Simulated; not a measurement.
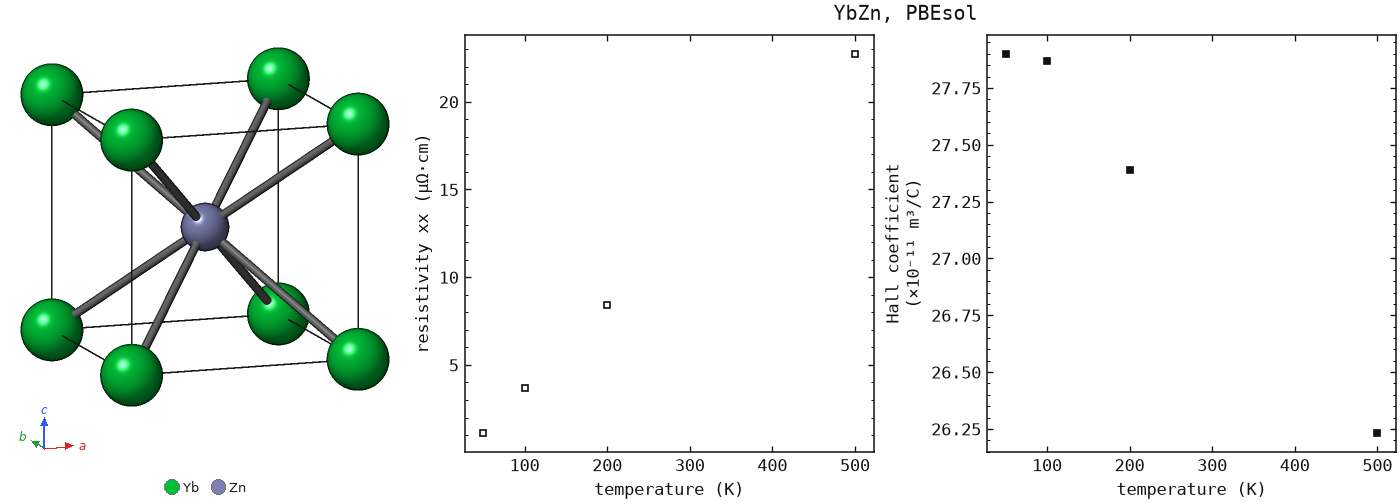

The picture above shows the resistivity xx and Hall coefficient against temperature for YbZn, space group Pm-3m (No. 221) (cell built by us, not taken from a database). The conventional cell is drawn beside the plot.

Cell as given: a = 3.506 Å, b = 3.506 Å, c = 3.506 Å, α = 90.00°, β = 90.00°, γ = 90.00°; 2 atoms.

How it was computed, with an electronic-structure code: plane-wave density functional theory, PAW datasets, Methfessel-Paxton smearing 0.2 eV: resistivity and Hall coefficient from the Boltzmann equation with scattering by harmonic phonons alone, displaced supercell. Level: PBEsol, no spin polarisation.

- PAW set: soft_2
- wave cutoff: 420 eV
- k mesh: 10×10×10
- supercell: (2, 2, 2)
- fine mesh: 20×20×20

The resistivity zz equals the resistivity xx.

The point at temperature 300 K is left out of the plot. What does the calculation give there?

| temperature (K) | resistivity xx (μΩ·cm) | Hall coefficient (×10⁻¹¹ m³/C) |
| --- | --- | --- |
| 300 | 13.0 | 26.94 |

Caveats: 4f levels without a Hubbard U lie too near the Fermi level; no spin-orbit coupling, which matters for these elements; not converged in the fine mesh; small supercell, couplings not converged in it.

Run time: the PBEsol phonon run behind this took 2.4 min (wall time) on 8 threads of Intel Xeon 6975P-C (Granite Rapids), with a peak memory of 9.7 GiB. Launch command: `dft run input.yaml --threads 8 --pin off --max-ram 15360MiB --backend cpu --events-out ev --progress --plain --runs-dir out`. The host was shared with other jobs. The program was a development build.
